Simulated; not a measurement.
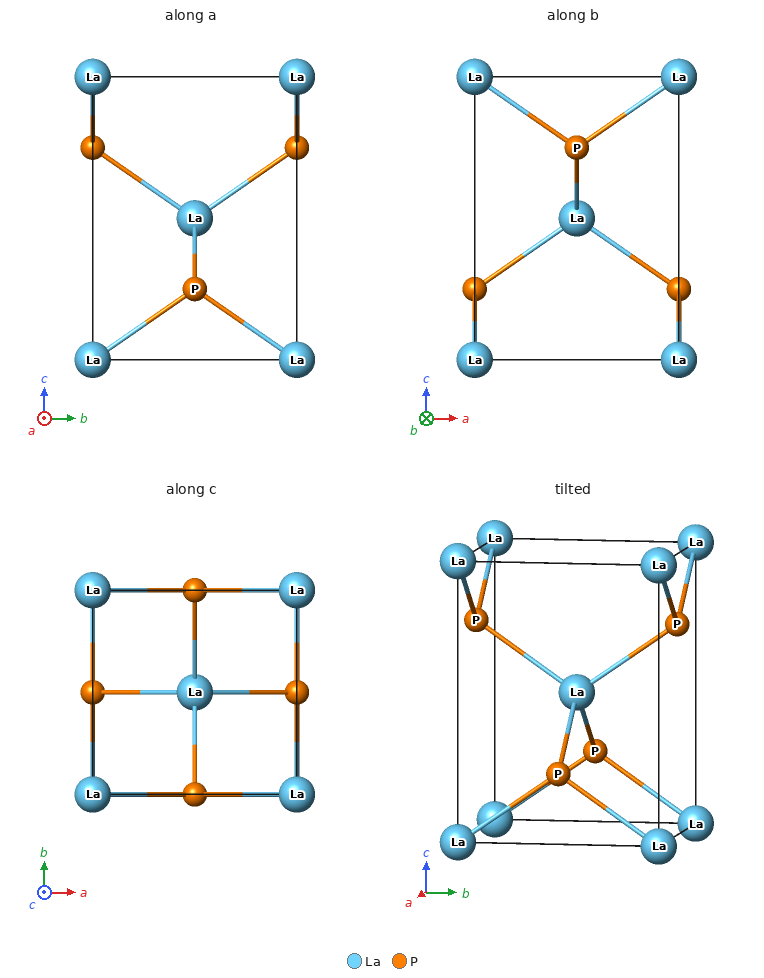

This ball-and-stick model is shown along the a axis, along the b axis, along the c axis and slightly off an axis. One conventional unit cell is framed, with atoms on its boundary repeated.

Lattice parameters: a = 4.6901 Å, b = 4.6901 Å, c = 6.4975 Å, α = 90.000°, β = 90.000°, γ = 90.000°.

> Turn the picture into a CIF in P1 with every atom of the cell.

```cif
data_structure
_symmetry_space_group_name_H-M 'P 1'
_symmetry_Int_Tables_number 1
_cell_length_a 4.6901
_cell_length_b 4.6901
_cell_length_c 6.4975
_cell_angle_alpha 90.000
_cell_angle_beta 90.000
_cell_angle_gamma 90.000
_cell_volume 142.93
loop_
_atom_site_label
_atom_site_type_symbol
_atom_site_fract_x
_atom_site_fract_y
_atom_site_fract_z
_atom_site_occupancy
La1 La 0.0000 0.0000 0.0000 1
P1 P 0.0000 0.5000 0.2500 1
La2 La 0.5000 0.5000 0.5000 1
P2 P 0.5000 0.0000 0.7500 1
```

The cell started as a structure type filled with these elements by a generator (whether the compound takes this form wasn't checked). The cell was then strained or its atoms displaced on purpose. An electronic-structure calculation with the program was run on it.

Time and hardware: the PBE single point behind this (2 atoms in its input) needed 0.75 s of wall time on 4 threads (processor not recorded). The command was `dft run input.yaml --threads 4 --pin off --max-ram 3686MiB --backend cpu --events-out ev --progress --plain --runs-dir out`. The program was a development build.
